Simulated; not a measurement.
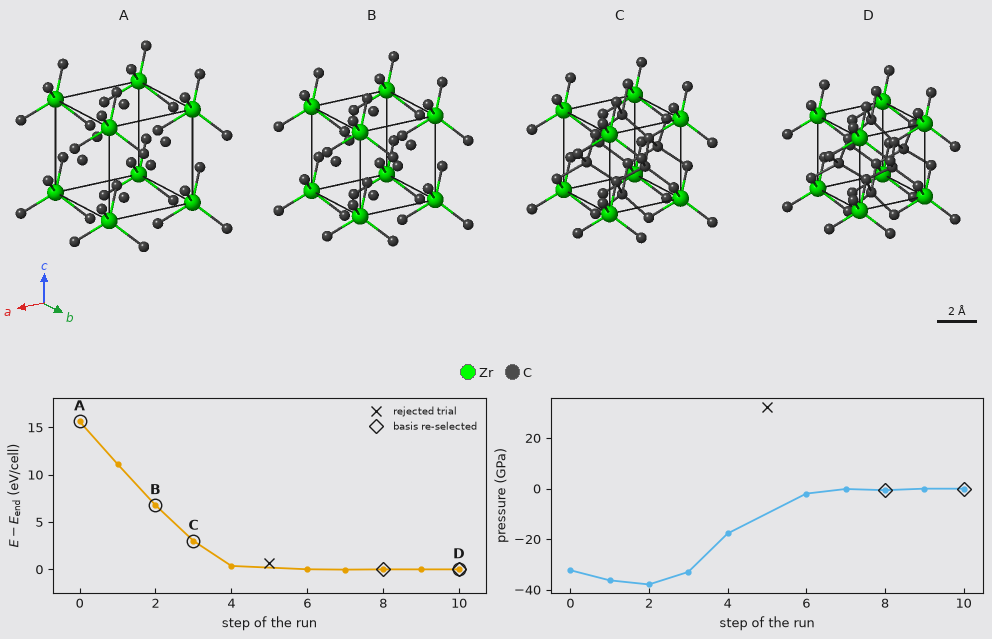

Frames of a relaxation of a crystal of ZrC7 (a generated structure, set up in P-43m) (coarse preliminary run), marked on the history of the run. The picture is a ball-and-stick view of the cell of the calculation, seen from a free direction.

Theory: DFT PBE, scalar-relativistic, plane waves, PAW.

Input
```yaml
crystal:
  lattice:
    - [5.17403522, 0.0, 0.0]
    - [0.0, 5.17403522, 0.0]
    - [0.0, 0.0, 5.17403522]
  atoms:
    - { symbol: Zr, position: [0.0, 0.0, 0.0] }
    - { symbol: C, position: [0.25261521, 0.25261521, 0.25261521] }
    - { symbol: C, position: [0.0, 0.5, 0.5] }
    - { symbol: C, position: [0.5, 0.5, 0.0] }
    - { symbol: C, position: [0.5, 0.0, 0.5] }
    - { symbol: C, position: [0.74738479, 0.25261521, 0.74738479] }
    - { symbol: C, position: [0.74738479, 0.74738479, 0.25261521] }
    - { symbol: C, position: [0.25261521, 0.74738479, 0.74738479] }
basis:
  ecutwfc: 420
kpoints:
  mp_grid: { grid: [4, 4, 4] }
hamiltonian:
  xc: pbe
scf:
  occupations: { method: gaussian, width: 0.1 }
  lower_state_search: "off"
output:
  forces: true
  stress: true
  eigenvalues: true
relax:
  adjacent_minimum: "off"
  f_tol: 0.04
  max_steps: 70
  cell: { stress_tol: 0.4 }
```

Run as
```bash
dft run input.yaml --threads 1 --pin off --max-ram 2048MiB --backend cpu --events-out ev --progress --plain --runs-dir out
```

### What happens along the run?

The largest moves relative to the cell, 0.23 Å, are those of C2, C6, C7 and C8. C2 goes along [1 1 1]. Zr stays in place. Cell: a = b = c 5.174 → 4.034 Å (−22.0 %). Volume −52.6 %. Near-neighbour distances that change, for instance: C2–C3 2.233 → 1.681 Å, Zr1–C2 2.264 → 1.994 Å. New near contacts form: C2–C3 (2.23 → 1.68 Å), C2–C4 (2.23 → 1.68 Å), C2–C5 (2.23 → 1.68 Å), C3–C6 (2.23 → 1.68 Å). The space group stays P-43m (No. 215). After 7 accepted moves (10 points after the start) the energy has fallen by 15.636 eV per cell of the calculation. The largest force component goes from 0.74 to 0.00018 eV/Å. The pressure goes from −32.26 to −0.02 GPa. The line search rejected the trial step at point 5 of the run, counted from 0. The SCF was repeated twice at an unchanged geometry on a basis and grid sized afresh for the cell, which shifted the energy by 27.1 meV per cell of the calculation at most. Cost: 38 s on 1 thread of Arm Neoverse V1, with other jobs on the host, peak memory 0.3 GiB. Energy changes below include the shifts from bases selected anew. From step 0 to 2: C atoms move most (0.11 Å), volume −26.6 %, energy −8.855 eV per cell of the calculation. From step 2 to 3: C atoms move most (0.04 Å), volume −15.3 %, energy −3.768 eV per cell of the calculation. From step 3 to 10: C atoms move most (0.09 Å), volume −23.7 %, energy −3.013 eV per cell of the calculation.

```json
{"step": "0", "E − E(0), meV/atom": "0.00", "largest force component, eV/Å": "0.7401", "pressure, GPa": "-32.26", "volume, Å³/atom": "17.314", "note": ""}
{"step": "1", "E − E(0), meV/atom": "-562.96", "largest force component, eV/Å": "0.6658", "pressure, GPa": "-36.26", "volume, Å³/atom": "14.893", "note": ""}
{"step": "2", "E − E(0), meV/atom": "-1106.84", "largest force component, eV/Å": "0.6220", "pressure, GPa": "-37.88", "volume, Å³/atom": "12.711", "note": ""}
{"step": "3", "E − E(0), meV/atom": "-1577.79", "largest force component, eV/Å": "0.8166", "pressure, GPa": "-32.94", "volume, Å³/atom": "10.760", "note": ""}
{"step": "4", "E − E(0), meV/atom": "-1909.03", "largest force component, eV/Å": "0.0020", "pressure, GPa": "-17.73", "volume, Å³/atom": "9.001", "note": ""}
{"step": "5", "E − E(0), meV/atom": "-1869.61", "largest force component, eV/Å": "1.7093", "pressure, GPa": "32.42", "volume, Å³/atom": "7.496", "note": "rejected"}
{"step": "6", "E − E(0), meV/atom": "-1953.16", "largest force component, eV/Å": "0.5530", "pressure, GPa": "-1.96", "volume, Å³/atom": "8.227", "note": ""}
{"step": "7", "E − E(0), meV/atom": "-1957.79", "largest force component, eV/Å": "0.0116", "pressure, GPa": "-0.15", "volume, Å³/atom": "8.227", "note": ""}
{"step": "8", "E − E(0), meV/atom": "-1954.40", "largest force component, eV/Å": "0.0117", "pressure, GPa": "-0.61", "volume, Å³/atom": "8.227", "note": "same geometry, new basis"}
{"step": "9", "E − E(0), meV/atom": "-1954.51", "largest force component, eV/Å": "0.0001", "pressure, GPa": "-0.01", "volume, Å³/atom": "8.208", "note": ""}
{"step": "10", "E − E(0), meV/atom": "-1954.45", "largest force component, eV/Å": "0.0002", "pressure, GPa": "-0.02", "volume, Å³/atom": "8.208", "note": "same geometry, new basis"}
```
